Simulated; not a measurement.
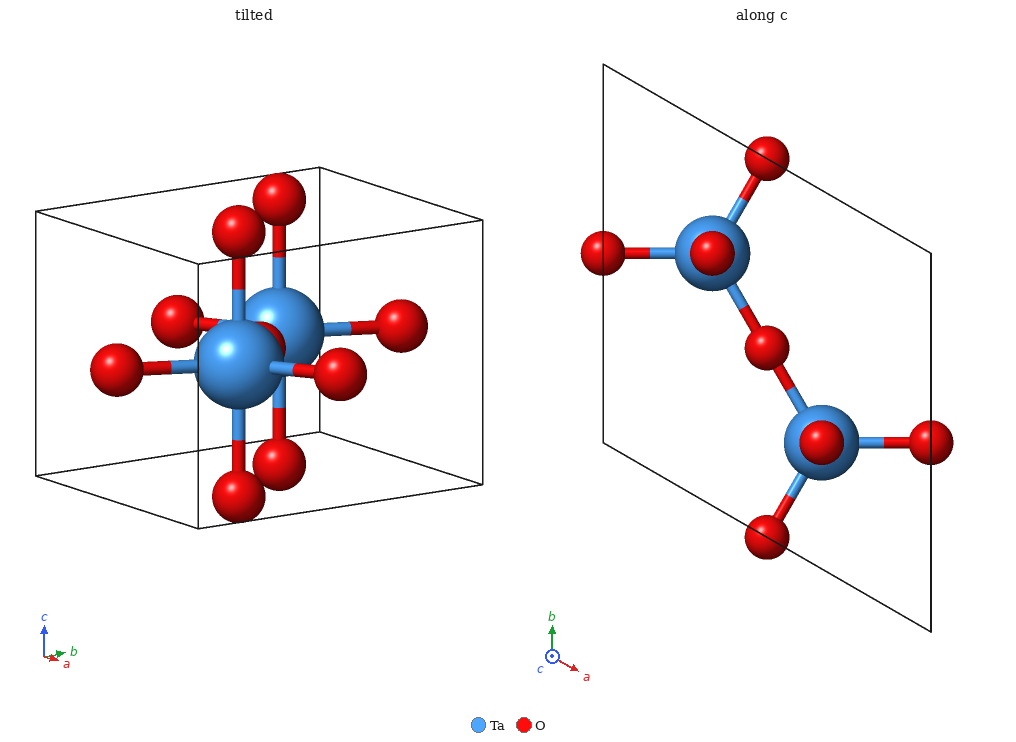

The crystal in a ball-and-stick representation, seen slightly off an axis and along the c axis. Atoms at the boundary of the conventional unit cell (the box) are drawn once for each face, edge or corner they touch. Cell: a = 6.62 Å, b = 6.62 Å, c = 3.90 Å, α = 90.00°, β = 90.00°, γ = 120.00°.

The model was built from a structure type filled with these elements by a generator (whether the compound takes this form wasn't checked). Earlier steps of the study may have refined or changed the cell and positions. It went into a calculation with the program.

**What structure is drawn here?**

Chemical formula Ta2O5. It is primitive hexagonal, space group P6/mmm (No. 191). With Z = 1, the cell contains 2 Ta, 5 O. Ta is coordinated by five O in a trigonal bipyramidal arrangement at about 1.9 Å. O bonds to two Ta in a linear arrangement at about 1.9 Å. The bonds build a three-dimensional framework.

All computed values are from DFT PBEsol, scalar-relativistic, plane waves, PAW. Settings: plane-wave cutoff 420 eV, k-point mesh 6×6×8, Gaussian smearing of 0.02 eV, no spin polarisation.

**Predict the gap.**

A semiconductor at this level, with a gap of 2.41 eV, indirect.

**What net charge does each kind of atom have (Bader)?**

Ta +2.89 e; O -1.15 e.

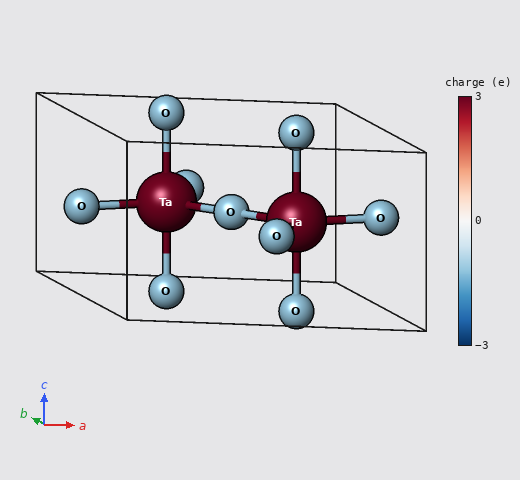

The atoms coloured by those charges. The run's cell of 7 atoms is drawn.

**Is the structure relaxed at this level of theory?**

No. All forces vanish to within 0.01 eV/Å. The pressure is -3.0 GPa, so the cell would contract.

Cost: the PBEsol single point behind this (7 atoms in its input) took 30 s on 4 threads of Arm Neoverse V1, with a peak memory of 0.75 GiB. Command: `dft run input.yaml --threads 4 --pin off --max-ram 8192MiB --backend cpu --events-out ev --progress --plain --runs-dir out`. The host was shared with other jobs. The program was a development build.
